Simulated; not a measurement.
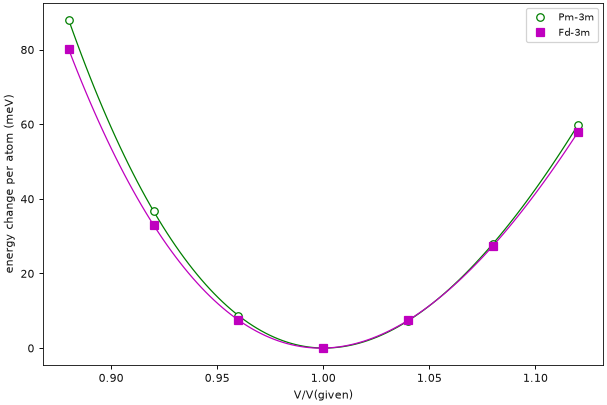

The plot gives the computed energy change per atom against V/V(given), with one curve for each structure, for B. Each energy curve has its own zero, so the curves don't rank the structures.

Method: plane-wave DFT, scalar-relativistic PAW made under PBE with cores redone for the functional, no dispersion; the given relaxed cell is scaled uniformly, energy at zero smearing counts from the unscaled cell, pressure at the given Fermi-Dirac smearing is positive in compression. Level: PBEsol, no spin polarisation.

```tsv
setting	value
wave cutoff	420 eV
smearing width	0.1 eV
```

Settings that differ: Pm-3m: k mesh 19×19×19; Fd-3m: k mesh 15×15×15; V(given) differs: Pm-3m 6.61 Å³/atom, Fd-3m 8.20 Å³/atom.

> Order the curves by fitted bulk modulus, smallest first.

Fd-3m 183, Pm-3m 242 GPa.

The computed values:

Pm-3m:
```json
{"V/V(given)": "0.88", "energy change per atom (meV)": "88.00"}
{"V/V(given)": "0.92", "energy change per atom (meV)": "36.75"}
{"V/V(given)": "0.96", "energy change per atom (meV)": "8.73"}
{"V/V(given)": "1.00", "energy change per atom (meV)": "0.00"}
{"V/V(given)": "1.04", "energy change per atom (meV)": "7.33"}
{"V/V(given)": "1.08", "energy change per atom (meV)": "28.02"}
{"V/V(given)": "1.12", "energy change per atom (meV)": "59.80"}
```

Fd-3m:
```json
{"V/V(given)": "0.88", "energy change per atom (meV)": "80.11"}
{"V/V(given)": "0.92", "energy change per atom (meV)": "33.01"}
{"V/V(given)": "0.96", "energy change per atom (meV)": "7.51"}
{"V/V(given)": "1.00", "energy change per atom (meV)": "0.00"}
{"V/V(given)": "1.04", "energy change per atom (meV)": "7.46"}
{"V/V(given)": "1.08", "energy change per atom (meV)": "27.44"}
{"V/V(given)": "1.12", "energy change per atom (meV)": "57.87"}
```

Cost: 14 timed runs behind this (PBEsol equation of state) took 0.48 to 0.75 s of wall time each (median 0.62 s), on 2 threads of Arm Neoverse V1 or Arm Neoverse V2. Launch command: `dft run input.yaml --threads 2 --pin off --max-ram 5120MiB --backend cpu --events-out ev --progress --plain --runs-dir out`. The hosts were shared with other jobs. The program was a development build.
